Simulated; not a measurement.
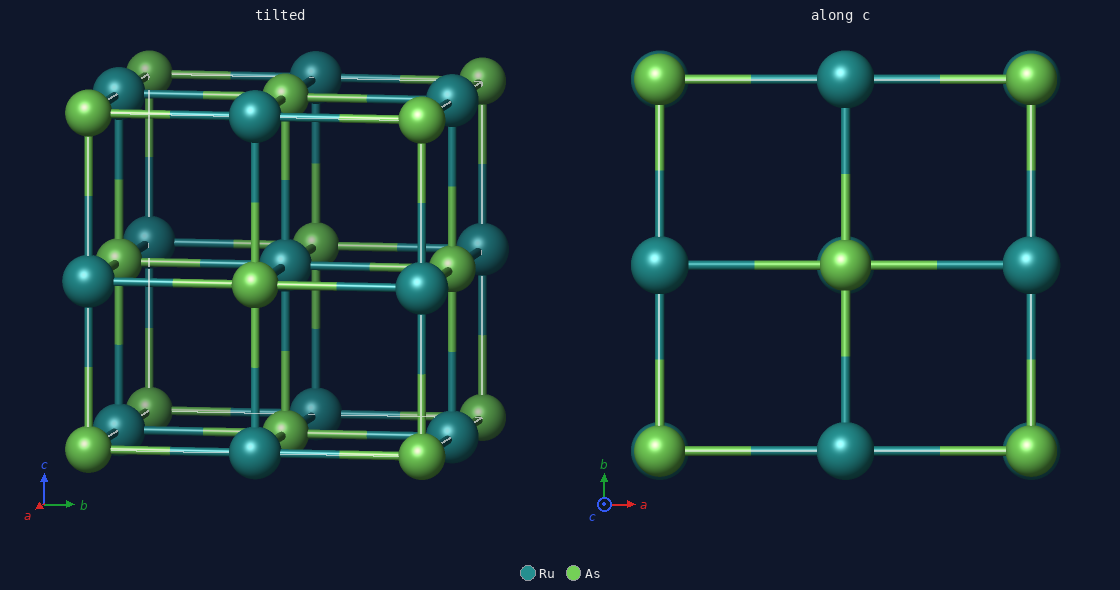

The figure gives a ball-and-stick picture of the atoms, viewed slightly off an axis and along the c axis. Thin lines show the conventional unit cell, with boundary atoms drawn in all their periodic places. Cell: a = 5.04 Å, b = 5.04 Å, c = 5.04 Å, α = 90.00°, β = 90.00°, γ = 90.00°.

The cell started as a structure type filled with these elements by a generator (whether the compound takes this form wasn't checked). Earlier steps of the study, as a rule a relaxation of our own, may have changed the cell and positions, so they can lie some per cent off the listed ones. The program was used for an electronic-structure calculation on it.

Characterise what is shown.

The structure is one of AsRu. The atoms follow space group Fm-3m (No. 225); the Bravais lattice is face-centred cubic. Type of structure: rock salt (NaCl type). With Z = 4, the cell contains 4 As, 4 Ru. Around each Ru lie six As in an octahedral arrangement at about 2.5 Å. Each As atom has six Ru in an octahedral arrangement at about 2.5 Å around it. The bonds build a three-dimensional framework.

Run with DFT r2SCAN, scalar-relativistic, plane waves, PAW and these settings: a cutoff energy of 500 eV, k-points about 0.18 Å⁻¹ apart, Gaussian smearing of 0.05 eV, no spin polarisation.

Does it come out as a metal, or with a gap?

A metal: bands cross the Fermi level.

What are the atomic charges by Bader's partition?

As -0.14 e; Ru +0.14 e.

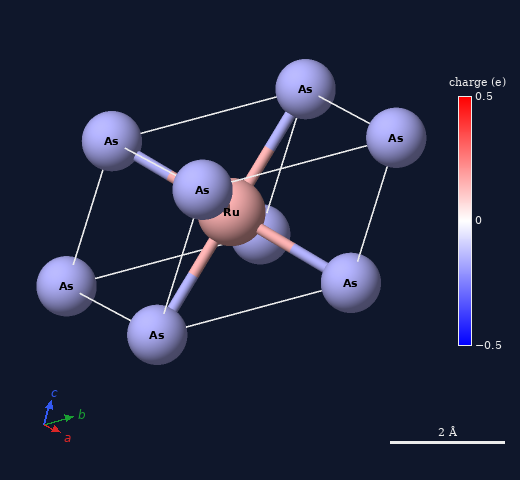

The atoms coloured by those charges. The run's cell of 2 atoms is drawn, so axes and origin can differ from the first picture.

Is the structure in equilibrium?

Yes. All forces vanish to within 0.01 eV/Å. The pressure is 0.0 GPa, close to zero.

The r2SCAN single point behind this (2 atoms in its input) needed 17 s (wall time) on 2 threads of Arm Neoverse V2, with a peak memory of 0.44 GiB. The command was `dft run input.yaml --threads 2 --pin off --max-ram 2662MiB --backend cpu --events-out ev --progress --plain --runs-dir out`. The host was shared with other jobs. The program was a development build.
